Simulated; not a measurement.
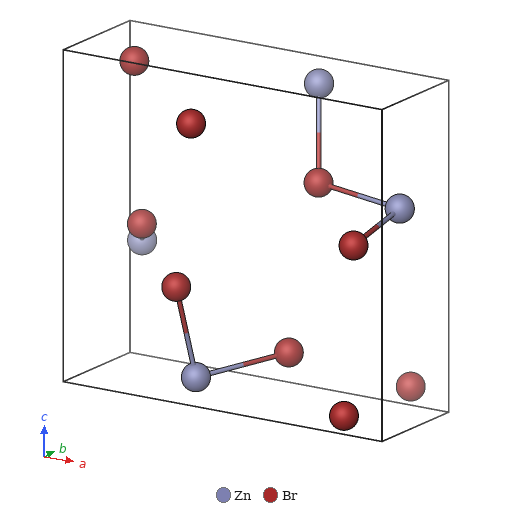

System: ZnBr₂, space group P2_1 (No. 4) (cell built by us, not taken from a database). The picture shows the conventional cell.

Input file:
```
crystal:
  lattice:
    - [7.8246985261, 0.0, 0.0005011784]
    - [0.0, 6.6092006848, 0.0]
    - [-1.2254703115, 0.0, 7.767580207]
  atoms:
    - { symbol: Zn, position: [0.3592448166, 0.2724845491, 0.0543555262] }
    - { symbol: Zn, position: [0.6407551834, 0.7724845491, 0.9456444738] }
    - { symbol: Zn, position: [0.0434382449, 0.9739411113, 0.3479422419] }
    - { symbol: Zn, position: [0.9565617551, 0.4739411113, 0.6520577581] }
    - { symbol: Br, position: [0.6010710454, 0.5096034378, 0.1513367426] }
    - { symbol: Br, position: [0.3989289546, 0.0096034378, 0.8486632574] }
    - { symbol: Br, position: [0.3291514904, 0.1206978202, 0.334249613] }
    - { symbol: Br, position: [0.1187468414, 0.4977659072, 0.9439995625] }
    - { symbol: Br, position: [0.8812531586, 0.9977659072, 0.0560004375] }
    - { symbol: Br, position: [0.6708485096, 0.6206978202, 0.665750387] }
    - { symbol: Br, position: [0.8844139661, 0.1256051744, 0.5586642505] }
    - { symbol: Br, position: [0.1155860339, 0.6256051744, 0.4413357495] }
basis:
  ecutwfc: 420
kpoints:
  mp_grid: { grid: [4, 4, 4] }
hamiltonian:
  xc: pbe
scf:
  occupations: { method: fixed }
output:
  eigenvalues: true
phonons:
  method: dfpt
  dielectric: true
  rigid_motions: translations
```

Run as:
```bash
dft run input.yaml --threads 4 --pin off --max-ram 8192MiB --backend cpu --events-out ev --progress --plain --runs-dir out
```

How it was computed, with an electronic-structure code: infrared-active and silent optical phonons at the zone centre of an insulator with atoms at rest in the given cell, intensity summed over the level, zero macroscopic field, imaginary frequencies are negative; PAW. Level: PBE, no spin polarisation.

- wave cutoff: 420 eV
- k mesh: 4×4×4
- occupations: fixed
- pressure: 0 GPa

Predict the infrared spectrum of the zone-centre phonons.

The strongest infrared line is at 192.7 cm⁻¹, followed by 165.9 (71 % of it), 173.7 (65 % of it) and 176.0 (44 % of it).

```tsv
frequency (cm⁻¹)	infrared ((D/Å)²/amu)
22.0	0.004
27.6	0
27.7	0.009
45.7	0.064
46.2	0.012
49.2	0.17
49.5	0.294
54.3	0
56.0	0.228
57.3	0.016
67.3	0.365
69.5	0.105
70.9	0.009
73.6	0.473
75.3	0.436
81.0	0.281
86.9	0.17
121.1	0.027
144.5	0.203
158.1	0.438
162.6	2.17
165.9	4.18
173.7	3.84
176.0	2.57
186.3	1.58
192.3	0.416
192.7	5.88
197.6	0.018
201.4	1.81
204.4	1.05
210.6	1.01
211.7	0.664
216.8	0.795
```

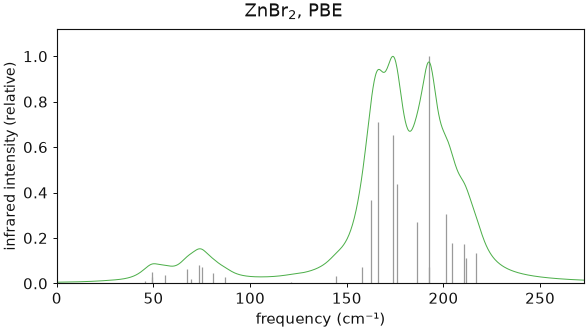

Lines are broadened by Lorentzians of 12 cm⁻¹ full width; the spectrum is scaled to its strongest line. These are zero-field (TO) frequencies; inactive modes don't show.

The PBE phonon run behind this took 13 min (wall time) on 4 threads of Arm Neoverse V2, with a peak memory of 5 GiB. The host was shared, and the program was a development build.
